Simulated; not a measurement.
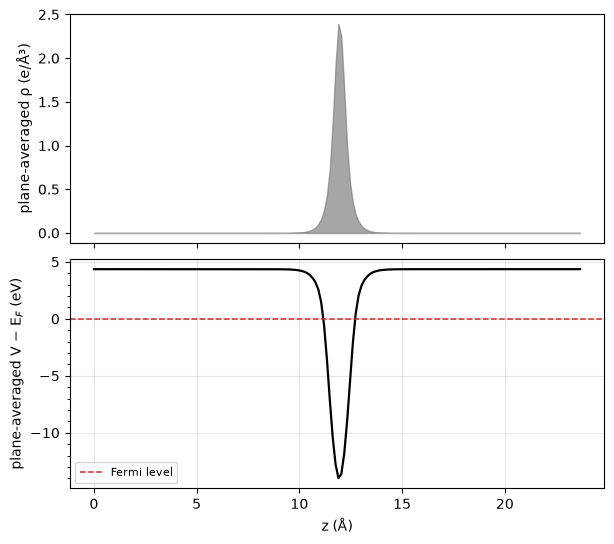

Figure 1: ZnO (slab). Plane average of the electrostatic potential (local pseudopotential plus Hartree) felt by an electron and of the valence charge density (pseudo) across the slab.

Level of theory: DFT PBE, scalar-relativistic, plane waves, PAW.

Core electrons are frozen (PAW), and the valence fields are smoothed inside the atomic spheres.

### How far above the Fermi level of the calculation is the vacuum level?

4.4 eV. The slab has a gap, so where the Fermi level lies in it, or at its edge, is a convention, and this isn't a work function in the metallic sense.

### What are the slab's thickness and the vacuum gap?

The outermost nuclei are 0.0 Å apart, in 1 atomic plane; the rest of the cell's height, 23.8 Å, is vacuum.

Run time: the PBE cell relaxation behind this (2 atoms in its input) took 13 s of wall time on 4 threads of Intel Xeon 6975P-C (Granite Rapids), with a peak memory of 0.52 GiB. The host was shared, and the program was a development build.
